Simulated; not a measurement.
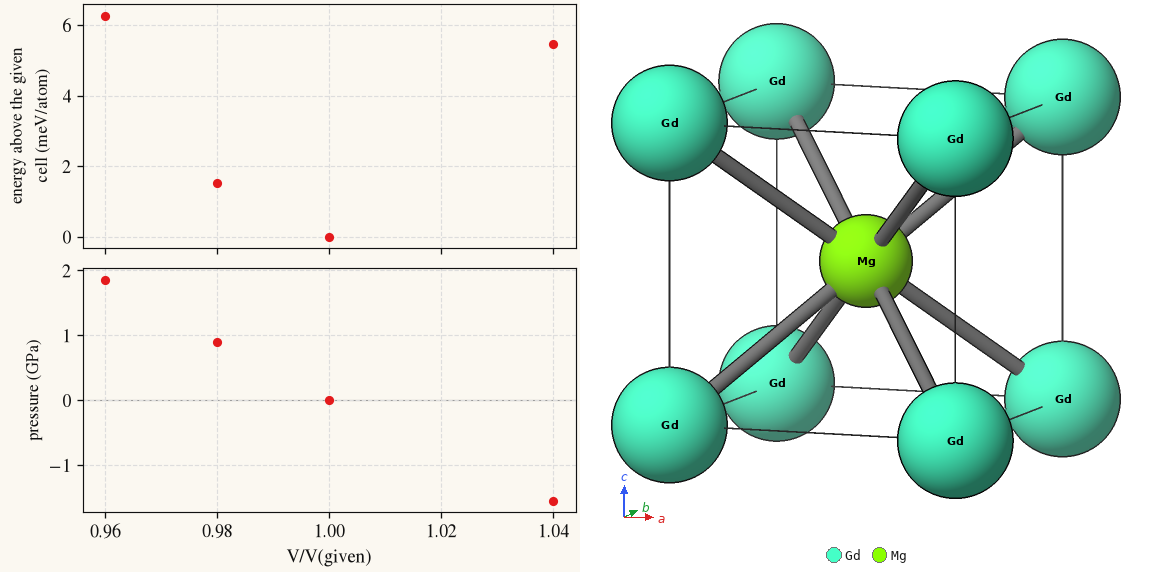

The plot gives the computed energy above the given cell and pressure against V/V(given) for GdMg, space group Pm-3m (No. 221) (cell built by us, not taken from a database). The conventional cell is drawn beside the plot.

Cell as given: a = 3.811 Å, b = 3.811 Å, c = 3.811 Å, α = 90.00°, β = 90.00°, γ = 90.00°; 2 atoms.

Method: plane-wave density functional theory, PAW datasets, Gaussian smearing 0.05 eV: equation of state, the given zero-pressure cell scaled in volume with shape and atoms relaxed (as far as symmetry leaves them free). Level: rPW86-PBE with rVV10, collinear spin. Hubbard U_eff: Gd 6 eV. The state reached is ferromagnetic.

```csv
setting,value
exact exchange fraction,0
fraction rule,fixed
exchange screening,0 1/Å
wave cutoff,420 eV
k mesh,8×8×8
```

V(given) is 27.66 Å³/atom.

The point at V/V(given) 1.02 is left out of the plot. What does the calculation give there?

```json
{"V/V(given)": "1.02", "energy above the given cell (meV/atom)": "1.38", "pressure (GPa)": "-0.81"}
```

Note: filled bands differ between k-points; no spin-orbit coupling, which matters for these elements; state of the open shells carried from another run.

Run times: 5 of the runs behind this (inputs of 2 atoms) took 3.6 to 3.9 s of wall time each (median 3.8 s), on 4 threads of Arm Neoverse V1. Launch command: `dft run input.yaml --threads 4 --pin off --max-ram 6144MiB --backend cpu --events-out ev --progress --plain --runs-dir out`. The hosts were shared, and the program was a development build.
